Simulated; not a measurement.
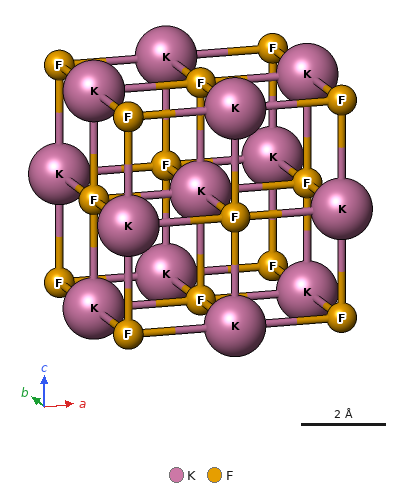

Figure 1. The input geometry (ball-and-stick view of the cell 4 times as large as that of the calculation, set on its symmetry axes, seen slightly off an axis). An atom can appear more than once, as a periodic image. Near neighbours in the periodic cell (some may lie outside the picture): K has 6 F at 2.67 Å; F has 6 K at 2.67 Å.

# KF: geometry relaxation

System: KF (Fm-3m, 2 atoms in the cell).
Method: DFT PBE+D3(BJ), scalar-relativistic, plane waves, PAW, no spin polarisation.

The structure was made by a generator, so it may or may not be a known phase.

Output:
```
Engine: dft, x86_64-unknown-linux-gnu
Pseudopotentials: kind: paw
Pseudopotential: K, paw, valence charge 9, recommended cutoff 420 eV (normal), K.paw
Pseudopotential: F, paw, valence charge 7, recommended cutoff 420 eV (normal), F.paw
Functional definition: PBE
  parameter kappa = 0.804
  parameter beta = 0.06672455060314922
  exchange = pbe_x(kappa = kappa, mu = beta*pi^2/3)
  correlation = pbe_c(beta = beta)
Crystal: 2 atoms, lattice volume = 38.282 Å³
Basis set: ecut = 420 eV, 725 PW (Γ), exchange–correlation on 54×54×54 points (8 copies of the dense FFT grid, shifted against one another)
Bands: 12, of which v1, the nominal top of the filled ones, is band 8 counted from 1 (7 counted from 0)
Symmetry: 48 space group operations
Space group: Fm-3m (ITA 225), of the structure as read, at distance tolerance 3.4e-5 Å
k-points: 29 of 512
Non-local potential: K, projectors of the file, l = 0: 3, l = 1: 2, l = 2: 2
Non-local potential: F, projectors of the file, l = 0: 2, l = 1: 2, l = 2: 1
PAW form: soft (Blöchl's): semilocal exchange-correlation on the pseudo side does not see the compensation charge
PAW one-centre angular grid: K, 110 points (default); XC on 64 Gauss nodes
PAW one-centre angular grid: F, 110 points (default); XC on 64 Gauss nodes
Initial density: superposition of atomic densities (neutral atoms: chi_scale 0, normalization atom), corrected by the library's trained network
Initial wavefunctions: pseudopotential atomic-orbital guess
Functional: x = pbe(κ = 0.804, μ = 0.2195149727645171), c = pbe(β = 0.06672455060314922)
SCF iter   1: F=—  HF=-2349.112687 eV  |F-HF|=—  |Δ(HF+E_count)|=         —  Δρ=6.59e-4  dr2=7.99e-5  ethr=1.77e-3  ⟨swp⟩=6.0  Hψ=2277  notcnv=0
preconditioner: auto → none  [insulator: Δε(μ)=6.161 eV  Ē_g=17.592 eV  σ=0.020 eV  W_gap=1.00  n_scr=14 (ndim 8)  ℏωp=22.5 eV  f_vac=0.125  D(μ)=0.00/eV (n_scr^D=0)  ε∞_Penn≈2.6]
SCF iter   2: F=—  HF=-2349.112677 eV  |F-HF|=—  |Δ(HF+E_count)|=   9.28e-6  Δρ=1.04e-3  dr2=3.13e-4  ethr=5.00e-7  ⟨swp⟩=2.2  Hψ=890  notcnv=0
SCF iter   3: F=—  HF=-2349.112625 eV  |F-HF|=—  |Δ(HF+E_count)|=   5.24e-5  Δρ=4.29e-4  dr2=5.99e-5  ethr=5.00e-7  ⟨swp⟩=2.0  Hψ=551  notcnv=0
SCF iter   4: F=—  HF=-2349.112649 eV  |F-HF|=—  |Δ(HF+E_count)|=   2.44e-5  Δρ=2.22e-4  dr2=1.26e-5  ethr=3.74e-7  ⟨swp⟩=2.0  Hψ=609  notcnv=0
SCF iter   5: F=—  HF=-2349.112650 eV  |F-HF|=—  |Δ(HF+E_count)|=   8.95e-7  Δρ=1.38e-4  dr2=5.35e-6  ethr=7.86e-8  ⟨swp⟩=1.0  Hψ=348  notcnv=0
SCF iter   6: F=—  HF=-2349.112649 eV  |F-HF|=—  |Δ(HF+E_count)|=   1.04e-6  Δρ=4.57e-5  dr2=6.03e-7  ethr=3.34e-8  ⟨swp⟩=2.0  Hψ=410  notcnv=0
SCF iter   7: F=-2349.112649 eV  HF=-2349.112649 eV  |F-HF|=6.26e-8  |Δ(HF+E_count)|=   1.33e-7  Δρ=1.57e-5  dr2=7.33e-8  ethr=6.25e-10  ⟨swp⟩=5.6  Hψ=1800  notcnv=0
SCF 1 converged in 7 iterations: F = -2349.112649 eV  dr2 = 7.33e-8
  greatest PAW one-centre occupation: 0.988 electrons in one spin orbital (limit 2), on the K atom at site 0 (counted from 0), in its partial waves of l = 0
relax step   1: F+E_penalty+E_count = -2349.11264902 eV  Δ(F+E_penalty+E_count) = +0.000e0 eV  max|allowed force component| = 2.294e-29 eV/Å  Δτ_max = 0.0000 Å  P = -0.061 GPa  Ω = 38.282 Å³  (7 SCF iters, dr2 threshold 1.00e-7 eV, accepted)
Crystal: 2 atoms, lattice volume = 38.212 Å³
Initial density: handed on by an earlier stage of this run
Initial wavefunctions: those handed on with the density
iter 1 solved again at ethr=3.82e-8 eV; its pass at ethr=3.10e-3 eV (dr2=6.12e-6 eV) is discarded
SCF iter   1: F=—  HF=-2349.112805 eV  |F-HF|=—  |Δ(HF+E_count)|=         —  Δρ=1.24e-4  dr2=7.71e-6  ethr=3.82e-8  ⟨swp⟩=2.0  Hψ=2346  notcnv=0
preconditioner: auto → none  [insulator: Δε(μ)=6.168 eV  Ē_g=17.598 eV  σ=0.020 eV  W_gap=1.00  n_scr=14 (ndim 8)  ℏωp=22.5 eV  f_vac=0.124  D(μ)=0.00/eV (n_scr^D=0)  ε∞_Penn≈2.6]
SCF iter   2: F=—  HF=-2349.112794 eV  |F-HF|=—  |Δ(HF+E_count)|=   1.10e-5  Δρ=1.20e-4  dr2=2.46e-6  ethr=3.82e-8  ⟨swp⟩=2.0  Hψ=551  notcnv=0
SCF iter   3: F=—  HF=-2349.112793 eV  |F-HF|=—  |Δ(HF+E_count)|=   5.75e-7  Δρ=2.72e-5  dr2=1.84e-7  ethr=1.54e-8  ⟨swp⟩=2.0  Hψ=547  notcnv=0
SCF iter   4: F=-2349.112793 eV  HF=-2349.112793 eV  |F-HF|=4.83e-9  |Δ(HF+E_count)|=   8.95e-9  Δρ=7.42e-6  dr2=8.62e-9  ethr=5.73e-11  ⟨swp⟩=5.0  Hψ=1893  notcnv=0
SCF 2 converged in 4 iterations: F = -2349.112793 eV  dr2 = 8.62e-9
relax step   2: F+E_penalty+E_count = -2349.11279311 eV  Δ(F+E_penalty+E_count) = -1.441e-4 eV  max|allowed force component| = 1.249e-29 eV/Å  Δτ_max = 0.0000 Å  P = +0.007 GPa  Ω = 38.212 Å³  energy of the carried Pulay correction = +1.324e-4 eV  (4 SCF iters, dr2 threshold 9.17e-9 eV, accepted)
Initial wavefunctions: pseudopotential atomic-orbital guess (no wavefunctions were taken with the density)
iter 1 solved again at ethr=1.32e-6 eV; its pass at ethr=3.10e-3 eV (dr2=2.11e-4 eV) is discarded
SCF iter   1: F=—  HF=-2349.112686 eV  |F-HF|=—  |Δ(HF+E_count)|=         —  Δρ=9.00e-6  dr2=1.17e-8  ethr=1.32e-6  ⟨swp⟩=2.3  Hψ=3038  notcnv=0
eigensolver tolerance schedule: the retry pair's looser diagonalisation over-reported the residual by 18063.05 of it (diagonalisation noise at an unbounded share of the residual, at the tolerance the schedule requests for it); recorded, not acted on — ethr = c·dr2/N_el stays at c = 1.0e-1
preconditioner: auto → none  [insulator: Δε(μ)=6.172 eV  Ē_g=17.600 eV  σ=0.020 eV  W_gap=1.00  n_scr=14 (ndim 8)  ℏωp=22.5 eV  f_vac=0.127  D(μ)=0.00/eV (n_scr^D=0)  ε∞_Penn≈2.6]
SCF iter   2: F=—  HF=-2349.112678 eV  |F-HF|=—  |Δ(HF+E_count)|=   8.80e-6  Δρ=6.74e-6  dr2=8.36e-9  ethr=7.32e-11  ⟨swp⟩=3.0  Hψ=703  notcnv=0
SCF iter   3: F=—  HF=-2349.112678 eV  |F-HF|=—  |Δ(HF+E_count)|=   1.44e-9  Δρ=3.54e-6  dr2=2.48e-9  ethr=5.22e-11  ⟨swp⟩=2.0  Hψ=551  notcnv=0
SCF iter   4: F=—  HF=-2349.112678 eV  |F-HF|=—  |Δ(HF+E_count)|=   1.63e-9  Δρ=1.68e-6  dr2=7.32e-10  ethr=1.55e-11  ⟨swp⟩=2.8  Hψ=545  notcnv=0
SCF iter   5: F=—  HF=-2349.112678 eV  |F-HF|=—  |Δ(HF+E_count)|=  5.00e-12  Δρ=6.13e-7  dr2=1.11e-10  ethr=4.58e-12  ⟨swp⟩=2.5  Hψ=435  notcnv=0
SCF iter   6: F=-2349.112678 eV  HF=-2349.112678 eV  |F-HF|=4.55e-13  |Δ(HF+E_count)|=  2.46e-11  Δρ=8.48e-8  dr2=2.20e-12  ethr=1.00e-12  ⟨swp⟩=3.8  Hψ=1445  notcnv=0
SCF 3 converged in 6 iterations: F = -2349.112678 eV  dr2 = 2.20e-12
relax step   3: F+E_penalty+E_count = -2349.11267769 eV  Δ(F+E_penalty+E_count) = +1.154e-4 eV  max|allowed force component| = 1.114e-29 eV/Å  Δτ_max = 0.0000 Å  P = -0.001 GPa  Ω = 38.212 Å³  stress off target by 6.25e-4 GPa  SCF on the basis re-selected at this cell (its energy is not comparable with the rows above)  (6 SCF iters)
```

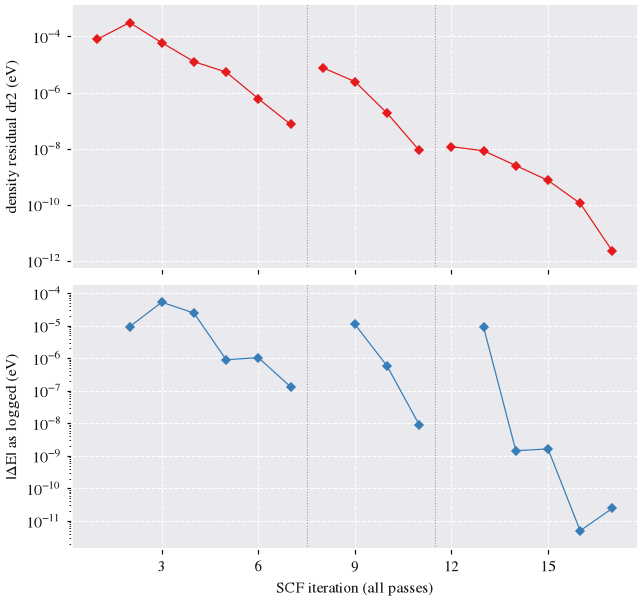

Figure 2. Convergence of the self-consistent field: density residual dr2 and size of the energy change against the SCF iteration. The dotted lines part the SCF passes of the relaxation: geometry steps, rejected trials and re-solves on a re-selected basis. The passes take 7, 4 and 6 iterations.

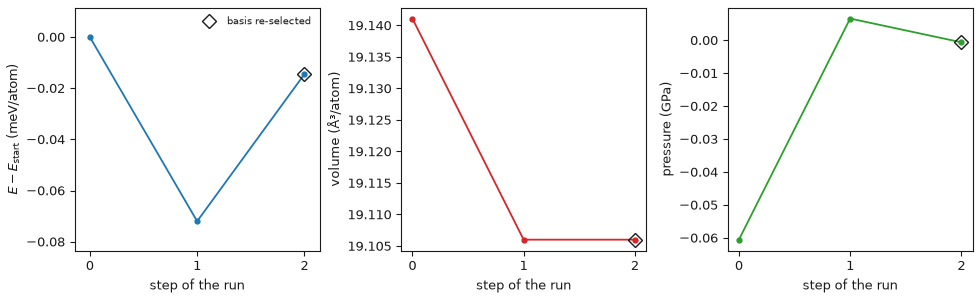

Figure 3. Progress of the relaxation, step by step (the first geometry is step 0 here and step 1 in the log). The atoms keep their places relative to the cell (all moves are under 0.005 Å). Cell: a = b = c 5.350 → 5.347 Å (−0.1 %). Volume −0.2 %. The space group stays Fm-3m (No. 225). Over 1 geometry step the energy falls by 0.1 meV per atom. All forces vanish by symmetry, so only the cell relaxes. Pressure: −0.06 GPa at the start and 0.00 GPa at the end. A last SCF at the same geometry on a re-selected plane-wave basis shifts the energy by +0.1 meV per atom.

```
basis re-selected at this cell: Δ(F+E_penalty+E_count) = +1.154e-4 eV, ΔP = -0.007 GPa vs the last step (what re-selecting the basis moved, of the pressure what is left beyond the Pulay correction that the steps carried, after the strain that the cell walked since its last selection, with what the two solves' SCF thresholds leave and, on support functions, any second-order correction that the steps lacked; it is no measure of the basis error at this ecutwfc). This SCF's stress stands 6.25e-4 GPa from its target on what of the cell is left free (relax.cell.stress_tol is 5.00e-2 GPa) and its largest allowed force component is 1.11e-29 eV/Å (relax.f_tol is 1.00e-2 eV/Å): within both
SCF converged after 6 iterations
Free energy (F): -2349.112678 eV
Harris-Foulkes:  -2349.112678 eV  (|F-HF|=4.55e-13)
Internal energy: -2349.112678 eV  (E = F + TS)
E sigma→0 (E₀):  -2349.112678 eV
Fermi energy:    4.536180 eV
--- Per-component energies (eV) ---
  E_band       = -125.383956
  E_kinetic    = 462.313986
  E_local      = -1111.938013  (includes V_loc(G=0)·N_el)
  E_nonlocal   = 85.952132
  E_hartree    = 401.038045
  E_xc         = -216.464575
  E_vxc        = -269.082803  (∫ρ·V_xc dr)
  E_paw        = -982.194759  (= ΣΔE_a)
  E_vpaw       = -94.707388  (= ΣTr[D̂ρ^β])
  E_aug_tail   = 0.002065  (compensation charges beyond the density's cutoff)
  E_ewald      = -987.505535
  E_disp       = -0.316023  (pairwise vdW)
  E_smearing   = -0.000000  (= −TS)
  E_closure    = -0.000000  (closes the sum)
  Σ components = -2349.112678   (vs F -2349.112678, Δ=0.00e0)
--- Forces (eV/Å), atoms counted from 1 ---
  atom   1  K      0.00000000    -0.00000000     0.00000000
  atom   2  F     -0.00000000     0.00000000     0.00000000
  max |Σ_I F_I| component: 2.19e-29 eV/Å
--- Stress (GPa, compression-positive) ---
       -0.000625      -0.000000      -0.000000
       -0.000000      -0.000625      -0.000000
       -0.000000      -0.000000      -0.000625
  P = ⅓ Tr σ = -0.0006 GPa (-0.006 kbar)
--- Band table (eV; the first three rows and the last of 29) ---
  k-point 0: bands = ["-24.6783", "-17.2028", "-7.9301", "-7.9301", "-7.9301", "1.4499", "1.4499", "1.4499", "7.6224", "12.1203", "12.1203", "12.1203"]
  k-point 1: bands = ["-24.6647", "-17.2152", "-7.9708", "-7.9355", "-7.9355", "1.3104", "1.3972", "1.3972", "8.0540", "11.8755", "12.3255", "12.3255"]
  k-point 2: bands = ["-24.6317", "-17.2457", "-8.0681", "-7.9485", "-7.9485", "1.0152", "1.2729", "1.2729", "9.1305", "11.5369", "12.8317", "12.8317"]
  k-point 28: bands = ["-24.5610", "-17.2441", "-8.3139", "-8.3139", "-8.0172", "1.0474", "1.2865", "1.2865", "11.1811", "11.1811", "12.6308", "14.7767"]
--- Relaxed structure (2 steps of the walk, 2 accepted, 1 SCFs on fresh bases) ---
  F+E_penalty+E_count = -2349.11267769 eV   max|allowed force component| = 1.114e-29 eV/Å   (the final SCF, on the basis selected at the relaxed cell)
  cell:  # Å, volume = 38.2120 Å³
    - [-1.0190744065791179e-34, 2.6733554373509847, 2.6733554373509847]
    - [2.6733554373509847, -1.974456662747041e-34, 2.6733554373509847]
    - [2.6733554373509847, 2.6733554373509847, -2.0381488131582358e-34]
  atoms:
    - { symbol: K, position: [0.5, 0.5, 0.5] }
    - { symbol: F, position: [-2.783111829512148e-38, 1.7577548396918833e-38, 3.369030109409443e-38] }
```

Trajectory as extended XYZ (Å, eV, eV/Å), 3 frames, from step=1 to step=3:
```
2
Lattice="0.0000 2.6750 2.6750 2.6750 0.0000 2.6750 2.6750 2.6750 0.0000" Properties=species:S:1:pos:R:3:forces:R:3 step=1 energy=-2349.11265 pressure_GPa=-0.06
K     2.6750    2.6750    2.6750    0.0000   0.0000   0.0000
F     0.0000    0.0000    0.0000    0.0000   0.0000   0.0000
2
Lattice="0.0000 2.6734 2.6734 2.6734 0.0000 2.6734 2.6734 2.6734 0.0000" Properties=species:S:1:pos:R:3:forces:R:3 step=2 energy=-2349.11279 pressure_GPa=0.01
K     2.6734    2.6734    2.6734    0.0000   0.0000   0.0000
F     0.0000    0.0000    0.0000    0.0000   0.0000   0.0000
2
Lattice="0.0000 2.6734 2.6734 2.6734 0.0000 2.6734 2.6734 2.6734 0.0000" Properties=species:S:1:pos:R:3:forces:R:3 step=3 energy=-2349.11268 pressure_GPa=-0.00
K     2.6734    2.6734    2.6734    0.0000   0.0000   0.0000
F     0.0000    0.0000    0.0000    0.0000   0.0000   0.0000
```

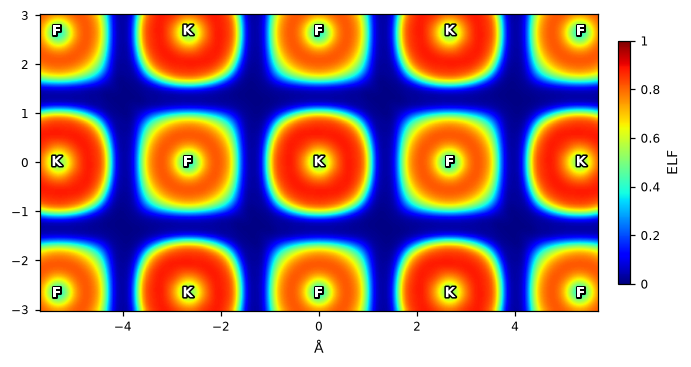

Figure 4. ELF on the (001) plane of the conventional cell. Atoms in the plane: K and F. K–F (2.67 Å): the ELF is about 0.05 at the midpoint, which marks ionic bonding with no shared pair. The strong features right at K lie inside the PAW spheres (semicore, d or f shells) and say nothing about bonding. The fields are those of the smooth PAW valence density.

This output came from the following input.

Input:
```yaml
crystal:
  lattice:
    - [0.0, 2.6749904464, 2.6749904464]
    - [2.6749904464, 0.0, 2.6749904464]
    - [2.6749904464, 2.6749904464, 0.0]
  atoms:
    - { symbol: K, position: [0.5, 0.5, 0.5] }
    - { symbol: F, position: [0.0, 0.0, 0.0] }
basis:
  ecutwfc: 420
kpoints:
  mp_grid: { grid: [8, 8, 8] }
hamiltonian:
  xc: pbe
  dispersion: d3bj
scf:
  occupations: { method: gaussian, width: 0.02 }
output:
  forces: true
  stress: true
  eigenvalues: true
  write_density: true
  write_potential: true
  elf: true
  volumetric_format: npy
relax:
  adjacent_minimum: "off"
  f_tol: 0.01
  max_steps: 80
  cell: { stress_tol: 0.05 }
```

Launch command:
```bash
dft run input.yaml --threads 1 --pin off --max-ram 2560MiB --backend cpu --events-out ev --progress --plain --runs-dir out
```

Key numbers:

- outcome: converged
- space group (tolerance 0.01 Å): Fm-3m (225)
- electrons treated: 16
- free energy: −2349.1127 eV
- Fermi energy: 4.536 eV
- gap on the k-point mesh: 6.17 eV
- pressure: 0.00 GPa
- final volume: 38.21 Å³
- largest force (length of the vector) at the end: under 0.001 eV/Å
- final cell: a = 3.781 Å, b = 3.781 Å, c = 3.781 Å, α = 60.00°, β = 60.00°, γ = 60.00°
- hardware: 1 thread of Intel Xeon @ 2.50GHz (Skylake/Cascade Lake), 189 GiB of memory available, shared host
- wall time: 7.3 s
- peak memory: 0.32 GiB
